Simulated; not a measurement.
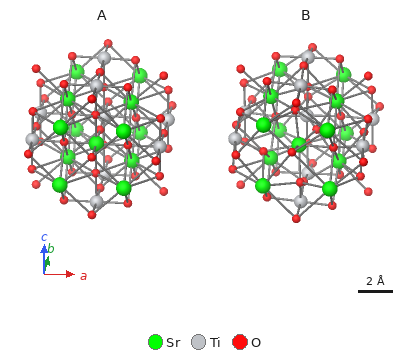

Two geometries of a defect cell of composition Sr9Ti7O24 (cell charge +1), drawn at one scale. One is the start of a relaxation, the other its converged end. Style: ball-and-stick. Shown: the atoms within 5.8 Å of the atom that moves most (axes of the cell of the calculation (origin shifted)), from a free direction.

These are results of an electronic-structure code, DFT, PBEsol, PAW, plane waves, not measurements. (plane-wave cutoff 420 eV; k-point mesh 1 × 1 × 1; mesh shifted by (0.25, 0.25, 0.25); collinear spin; atoms relaxed in a fixed cell; force threshold 0.03 eV/Å; at most 80 steps)

**Which of the two is the end point?**

Structure B is the relaxed one. Over 12 geometry steps the energy falls by 4.840 eV per cell of the calculation. Largest force component: 5.1 eV/Å at the start, 0.03 eV/Å at the end. The largest moves, 0.79 Å, are those of O atoms. By element the largest moves are O 0.79 Å, Sr 0.23 Å, Ti 0.15 Å. The cell doesn't change. Among the contacts that change: O–Sr 2.742 → 3.568 Å, O–Sr 2.715 → 3.461 Å, O–Sr 2.764 → 3.506 Å, O–Sr 2.761 → 3.458 Å. Near contacts open, among them: O–Sr (2.74 → 3.57 Å). Bond angles that change, for instance: Sr–O–Ti 176.9° → 130.6°, Sr–O–Ti 178.7° → 133.9°, Sr–O–Ti 178.2° → 140.9°. The program noted that the starting moments weren't kept. Cost: 14 s on 1 × NVIDIA GB200 with 8 threads of Arm Neoverse-V2, peak memory 1.7 GiB.

Limits of the set-up: the periodic images lie only 7.8 Å apart, so the values are limited by the cell's size; the cell is charged, on a uniform background, and energies carry no finite-size correction.
